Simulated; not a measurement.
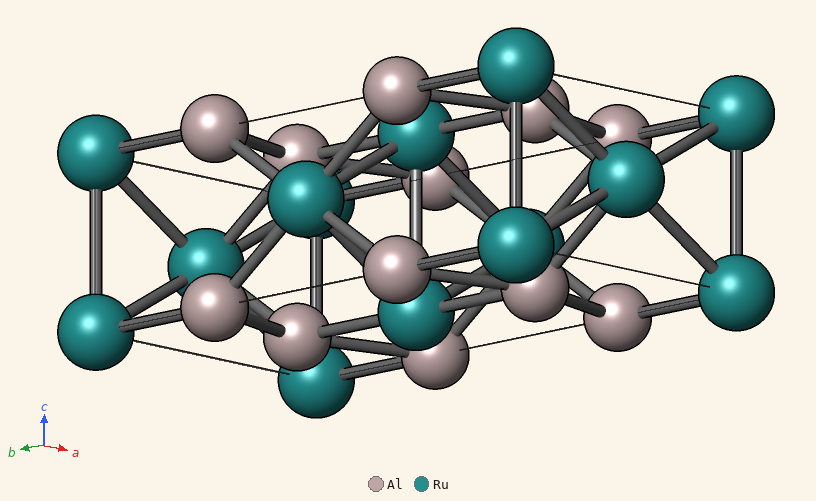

Crystal structure, ball-and-stick style, seen from a general direction. Atoms at the boundary of the conventional unit cell (the box) are drawn once for each face, edge or corner they touch.

AlRu, space group Cmmm (No. 65), a = 4.88 Å, b = 9.10 Å, c = 2.84 Å, α = 90.00°, β = 90.00°, γ = 90.00°.

The calculation: unnamed code, DFT PBE, scalar-relativistic, plane waves, PAW, with a 420 eV plane-wave basis, k-points about 0.14 Å⁻¹ apart, Gaussian smearing of 0.1 eV, collinear spins. The state is ferromagnetic, in a cell of 4 atoms.

What does the calculation say: metal or gapped?

Answer. No gap: in this calculation bands cross the Fermi level.

State the hydrostatic pressure.

Answer. The computed pressure is 0.0 GPa, close to zero.

The structure was taken from a random cell made by a generator, so it need not be a real form of the compound. Earlier steps of the study may have refined or changed the cell and positions. It was the input of a calculation with the program.

Run time: the run behind this (4 atoms in its input, 2 SCF iterations) took 3.7 min of wall time on one thread of Intel Xeon Platinum 8259CL (Skylake/Cascade Lake), with a peak memory of 1.3 GiB. The host was shared, and the program was a development build.
